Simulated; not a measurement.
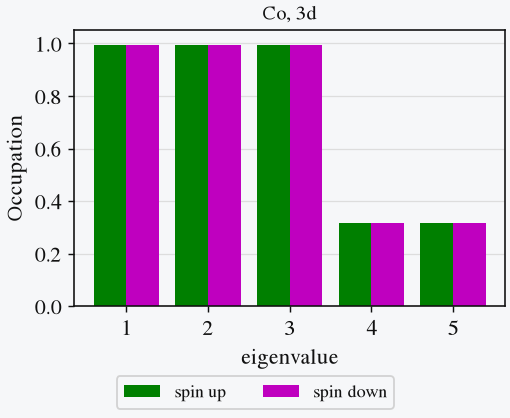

Write a caption with the findings.

Eigenvalues of the local occupation matrix of the d shell (Löwdin-orthogonalised atomic projectors). System: LaCoO₃, space group Pm-3m, 5 atoms in the cell, perovskite type. Computed with an electronic-structure code: DFT PBEsol+U, scalar-relativistic, plane waves, PAW, Ueff = 7 eV on Co d, spin-polarised, 5×5×5 k mesh, 420 eV cutoff, Gaussian smearing of 0.05 eV.

Counting eigenvalues over 0.6 as filled, Co has 6 filled d states (d⁶), 3 up and 3 down, low spin; the eigenvalues sum to 7.2. The small eigenvalues come from mixing with neighbours' orbitals.

Start of the run: from atoms, symmetry kept, no search. Such runs often end in metastable states, so this need not be the lowest one. Some starting moments didn't survive the run. The cell is at −7 GPa in this functional.

Cost: the run behind this (5 atoms in its input) took 11 s of wall time on 4 threads of Arm Neoverse V1, with a peak memory of 0.44 GiB. The host was shared, so the time is rough. The program was a development build.
